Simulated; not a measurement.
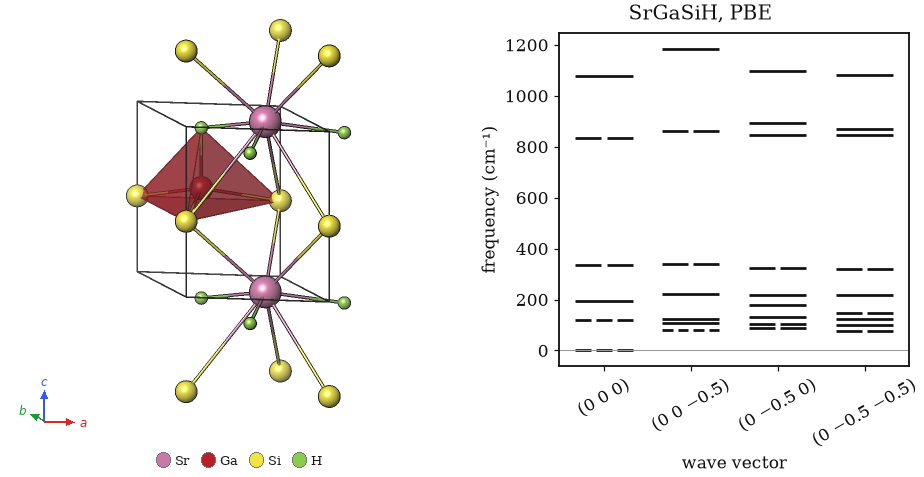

The figure shows the phonon frequencies at several wave vectors (in fractions of the reciprocal vectors of the given cell) for SrGaSiH, space group P3m1 (No. 156) (cell built by us, not taken from a database). Imaginary frequencies are drawn as negative. The cell is drawn beside the plot.

Structure:
```yaml
crystal:
  lattice:
    - [4.19127, 0.00000, 0.00000]
    - [-2.09563, 3.62975, 0.00000]
    - [0.00000, 0.00000, 4.99328]
  atoms:
    - { symbol: Sr, position: [0.66667, 0.33333, 0.99926] }
    - { symbol: Ga, position: [0.33333, 0.66667, 0.54907] }
    - { symbol: Si, position: [0.00000, 0.00000, 0.44459] }
    - { symbol: H, position: [0.33333, 0.66667, 0.90398] }
```

Method: harmonic phonon frequencies at the irreducible points of a q mesh with atoms at rest in the given cell, q in fractions of the reciprocal cell vectors, no long-range term at q = 0, imaginary frequencies are negative, the first points where there are many; plane waves with PAW datasets. Level: PBE, no spin polarisation.

```
      setting            value
  wave cutoff           420 eV
       k mesh          12×12×8
  occupations            fixed
     pressure            0 GPa
phonon method  linear response
       q mesh            2×2×2
```

### Is the structure dynamically stable by these modes?

No frequency is imaginary, so the structure is stable to these displacements at the wave vectors computed.

### What is the highest frequency?

The highest mode among the wave vectors computed lies at 1185.4 cm⁻¹, at (0 0 −0.5) (at the zone centre itself the field of polar modes is left out).

Note: a crossing between the sampled k points may be missed; field response not converged on the k mesh.

The computed values:

```json
{"at": "(0 0 0)", "frequency (cm⁻¹)": "0.0"}
{"at": "(0 0 0)", "frequency (cm⁻¹)": "0.0"}
{"at": "(0 0 0)", "frequency (cm⁻¹)": "0.0"}
{"at": "(0 0 0)", "frequency (cm⁻¹)": "120.9"}
{"at": "(0 0 0)", "frequency (cm⁻¹)": "120.9"}
{"at": "(0 0 0)", "frequency (cm⁻¹)": "133.7"}
{"at": "(0 0 0)", "frequency (cm⁻¹)": "195.4"}
{"at": "(0 0 0)", "frequency (cm⁻¹)": "334.3"}
{"at": "(0 0 0)", "frequency (cm⁻¹)": "334.3"}
{"at": "(0 0 0)", "frequency (cm⁻¹)": "833.2"}
{"at": "(0 0 0)", "frequency (cm⁻¹)": "833.2"}
{"at": "(0 0 0)", "frequency (cm⁻¹)": "1076.4"}
{"at": "(0 0 -0.5)", "frequency (cm⁻¹)": "81.5"}
{"at": "(0 0 -0.5)", "frequency (cm⁻¹)": "81.5"}
{"at": "(0 0 -0.5)", "frequency (cm⁻¹)": "93.3"}
{"at": "(0 0 -0.5)", "frequency (cm⁻¹)": "93.3"}
{"at": "(0 0 -0.5)", "frequency (cm⁻¹)": "106.1"}
{"at": "(0 0 -0.5)", "frequency (cm⁻¹)": "124.1"}
{"at": "(0 0 -0.5)", "frequency (cm⁻¹)": "221.1"}
{"at": "(0 0 -0.5)", "frequency (cm⁻¹)": "337.9"}
{"at": "(0 0 -0.5)", "frequency (cm⁻¹)": "337.9"}
{"at": "(0 0 -0.5)", "frequency (cm⁻¹)": "860.2"}
{"at": "(0 0 -0.5)", "frequency (cm⁻¹)": "860.2"}
{"at": "(0 0 -0.5)", "frequency (cm⁻¹)": "1185.4"}
{"at": "(0 -0.5 0)", "frequency (cm⁻¹)": "88.3"}
{"at": "(0 -0.5 0)", "frequency (cm⁻¹)": "92.0"}
{"at": "(0 -0.5 0)", "frequency (cm⁻¹)": "103.3"}
{"at": "(0 -0.5 0)", "frequency (cm⁻¹)": "115.4"}
{"at": "(0 -0.5 0)", "frequency (cm⁻¹)": "131.6"}
{"at": "(0 -0.5 0)", "frequency (cm⁻¹)": "177.8"}
{"at": "(0 -0.5 0)", "frequency (cm⁻¹)": "217.5"}
{"at": "(0 -0.5 0)", "frequency (cm⁻¹)": "323.3"}
{"at": "(0 -0.5 0)", "frequency (cm⁻¹)": "327.5"}
{"at": "(0 -0.5 0)", "frequency (cm⁻¹)": "844.3"}
{"at": "(0 -0.5 0)", "frequency (cm⁻¹)": "893.3"}
{"at": "(0 -0.5 0)", "frequency (cm⁻¹)": "1097.1"}
{"at": "(0 -0.5 -0.5)", "frequency (cm⁻¹)": "75.3"}
{"at": "(0 -0.5 -0.5)", "frequency (cm⁻¹)": "77.3"}
{"at": "(0 -0.5 -0.5)", "frequency (cm⁻¹)": "101.6"}
{"at": "(0 -0.5 -0.5)", "frequency (cm⁻¹)": "124.8"}
{"at": "(0 -0.5 -0.5)", "frequency (cm⁻¹)": "147.8"}
{"at": "(0 -0.5 -0.5)", "frequency (cm⁻¹)": "160.3"}
{"at": "(0 -0.5 -0.5)", "frequency (cm⁻¹)": "217.9"}
{"at": "(0 -0.5 -0.5)", "frequency (cm⁻¹)": "321.8"}
{"at": "(0 -0.5 -0.5)", "frequency (cm⁻¹)": "324.9"}
{"at": "(0 -0.5 -0.5)", "frequency (cm⁻¹)": "844.8"}
{"at": "(0 -0.5 -0.5)", "frequency (cm⁻¹)": "868.5"}
{"at": "(0 -0.5 -0.5)", "frequency (cm⁻¹)": "1080.0"}
```

Cost: the PBE phonon run behind this needed 42 min on one thread of Intel Xeon at 2.7 GHz, with a peak memory of 1.9 GiB. Command: `dft run input.yaml --threads 1 --pin off --max-ram 2560MiB --backend cpu --events-out ev --progress --plain --runs-dir out`. The host was shared with other jobs. The program was a development build.
